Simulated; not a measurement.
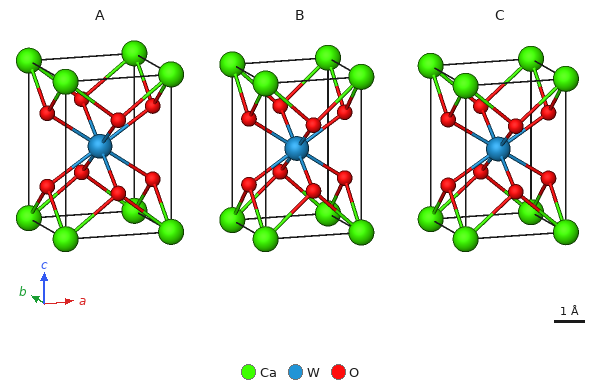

3 geometries from one relaxation of a crystal of CaWO₄ (built on the NaHoF4-123 type type), in shuffled order. A ball-and-stick model of the cell of the calculation, seen slightly off an axis.

These are results of DFT, PBEsol, plane waves, PAW, not measurements. Settings: plane-wave cutoff 420 eV; k-point mesh 6 × 6 × 4; occupations fermi dirac; smearing width 0.03 eV; no spin polarisation; cell and atoms relaxed; force threshold 0.01 eV/Å; at most 120 steps.

Order the frames from highest to lowest energy.

A, C, B. They are steps 0, 1, 8, at +2.697 eV per cell of the calculation, +0.476 eV per cell of the calculation relative to the last. The largest moves relative to the cell, 0.12 Å, are those of O atoms. Ca and W stay in place. The volume changes by −18.6 %, with a = b 3.791 → 3.440 Å (−9.3 %), c 5.455 → 5.394 Å (−1.1 %). Among the contacts that change: Ca–Ca 3.791 → 3.440 Å, O–W 2.281 → 2.064 Å, Ca–O 2.391 → 2.320 Å. Bond angles that change, for instance: Ca–O–Ca 104.9° → 95.7°. The space group stays P4/mmm (No. 123). The energy falls by 2.697 eV per cell of the calculation in 6 accepted moves (8 points after the start). The largest force component goes from 2.3 to 0.00095 eV/Å. The pressure goes from −32.94 to −0.02 GPa. The SCF was repeated twice at an unchanged geometry on a basis and grid sized afresh for the cell, which shifted the energy by 22.9 meV per cell of the calculation at most.

Run time: the PBEsol relaxation behind this (6 atoms in its input) took 13 s of wall time on 2 threads of Arm Neoverse V2, with a peak memory of 0.38 GiB. Launch command: `dft run input.yaml --threads 2 --pin off --max-ram 2211MiB --backend cpu --events-out ev --progress --plain --runs-dir out`. The host was shared, and the program was a development build.
